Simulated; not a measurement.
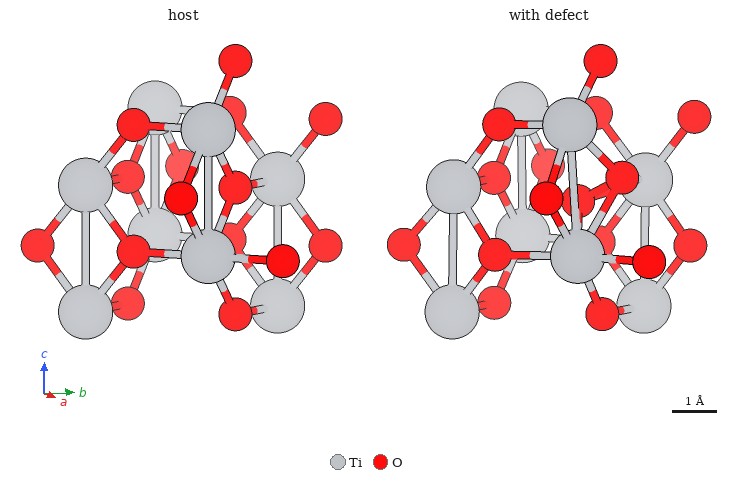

Left: perfect TiO$_{2}$. Right: the same region with one point defect, after relaxing the atoms in a supercell of 72 sites. Style: ball-and-stick. Shown: the atoms within 3.8 Å of one point, slightly off an axis.

Level of theory: DFT, PBEsol, PAW, plane waves. Set-up: plane-wave cutoff 420 eV; k-point mesh 1 × 1 × 1; mesh shifted by (0.25, 0.25, 0.25); no spin polarisation. Fermi-Dirac smearing of 0.01 eV. The axes drawn are those of the host's conventional cell.

### Which defect is it?

An extra oxygen atom is put between the host's atoms (an interstitial).

The charge state of the cell is 0.

### What does the relaxation do around it?

The O atom starts at a place that has, in the undisturbed host, about 4 O at 1.81 to 1.82 Å around it and ends with 1 O at 1.43 Å. Of the host's atoms, an oxygen atom moves furthest from its site, by 0.61 Å. The O atom itself moves about 1.00 Å from where it was put, the exact value depending on how a shift of the host is counted.

The PBEsol relaxation behind this (73 atoms in its input) took 11 s of wall time on one NVIDIA GB200 GPU, with 8 threads of Arm Neoverse V2. The machine was shared, so the time is rough. The program was a development build.
